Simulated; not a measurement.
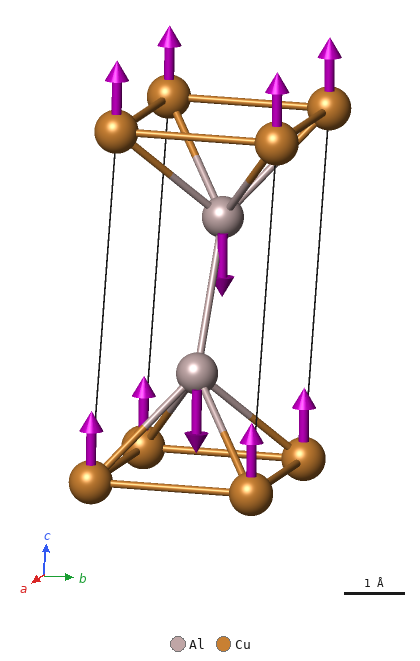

One vibrational mode of solid Al2Cu (a generated structure) at the zone centre. Displacements are drawn as purple arrows; their common scale and sign are arbitrary. A ball-and-stick model of the conventional cell, seen slightly off an axis. Lengths and directions refer to the drawn axes.

The calculation used DFT PBE, scalar-relativistic, plane waves, PAW. Set-up: plane-wave cutoff 420 eV; k-point mesh 16 × 16 × 8; occupations fermi dirac; smearing width 0.15 eV; no spin polarisation.

The frequencies depend somewhat on the k-mesh and the smearing.

Question: Give the symmetry, activity and frequency of this mode.

Answer: This is the B_u mode at 228 cm⁻¹, optical level 5 of 6, counted from below, infrared-active by symmetry. The Al sublattice moves against the Cu sublattice, along [1 0 2]; the kinetic energy is shared as Al 54 %, Cu 46 %. In this calculation the crystal has no gap, so free carriers would screen its infrared response.

Time and hardware: the PBE phonon run behind this took 4.3 min of wall time on one thread of Arm Neoverse V2, with a peak memory of 1.5 GiB. The host was shared with other jobs. The program was a development build.
